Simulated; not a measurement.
**ZrAs: density, localisation and related maps**

Input

```
crystal:
  lattice:
    - [0.0, 3.0290372385, 3.0290372385]
    - [3.0290372385, 0.0, 3.0290372385]
    - [3.0290372385, 3.0290372385, 0.0]
  atoms:
    - { symbol: Zr, position: [0.0, 0.0, 0.0] }
    - { symbol: As, position: [0.2632055161, 0.2632055161, 0.2367944839] }
basis:
  ecutwfc: 420
  ecutrho_ratio: 4
kpoints:
  mp_grid: { grid: [10, 10, 10] }
hamiltonian:
  xc: pbe
scf:
  occupations: { method: gaussian, width: 0.05 }
output:
  forces: true
  stress: true
  eigenvalues: true
  write_density: true
  write_potential: true
  elf: true
  volumetric_format: npy
```

Command:

```sh
dft run input.yaml --threads 2 --pin off --max-ram 2662MiB --backend cpu --events-out ev --progress --plain --runs-dir out
```

Below, planes, directions and counts refer to the conventional cell (a = 4.28 Å, b = 4.28 Å, c = 6.06 Å, α = 90.00°, β = 90.00°, γ = 90.00°).

Space group Imm2; started from the zincblende prototype, which need not be the ambient phase; changed on purpose from its base cell (atom 2 (As) moved 0.08 A along z); not relaxed (largest force 0.7 eV/Å); computed without spin polarisation.

All numbers below come from an electronic-structure code, DFT PBE, scalar-relativistic, plane waves, PAW.

Core electrons are frozen (PAW), and the valence fields are smoothed inside the atomic spheres.

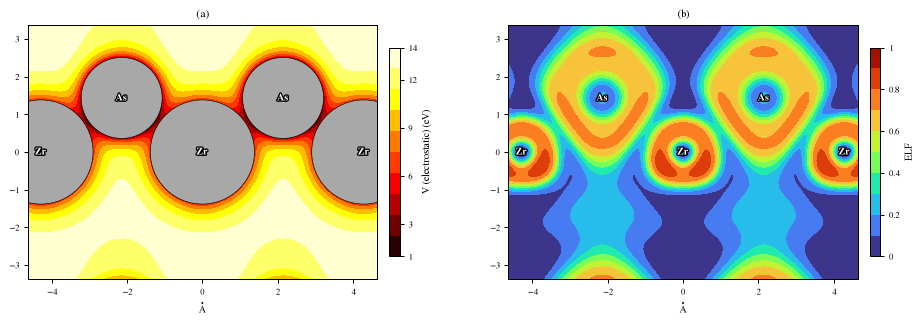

Figure 1. (a) electrostatic potential energy of an electron; (b) ELF on the (100) plane of the conventional cell. Grey discs cover the atomic cores in the potential map.

Read the bonding off the picture.

The plane passes through Zr and As nuclei. Zr–As (2.58 Å): the ELF is about 0.50 at the midpoint. The features right at Zr lie inside the PAW spheres, where the map follows smoothed inner orbitals and isn't to be read closely. Outside the cores the potential energy rises away from the atoms and is highest about 2.6 Å from the nearest atoms; its zero is arbitrary.

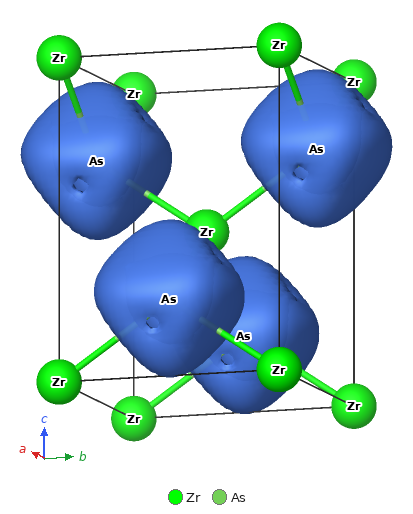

Figure 2. Isosurface of the electron localisation function at 0.65 (blue), seen at an oblique angle. Core shells and regions of very low density are left out. Sticks mark near contacts.

What do the ELF domains correspond to?

At this value the surface marks out two regions wrapped around As (the valence shell of each), counted in one cell of 4 atoms. Regions shared between cells count once. Profiles from the grid: Zr–As (2.67 Å): the ELF is about 0.45 at the midpoint.

Does the calculation give a band gap?

It has no gap at the Fermi level at this level of theory.

Timing: the PBE single point behind this (2 atoms in its input) took 8.3 s (wall time) on 2 threads of Arm Neoverse V2, with a peak memory of 0.46 GiB. The host was shared with other jobs. The program was a development build.
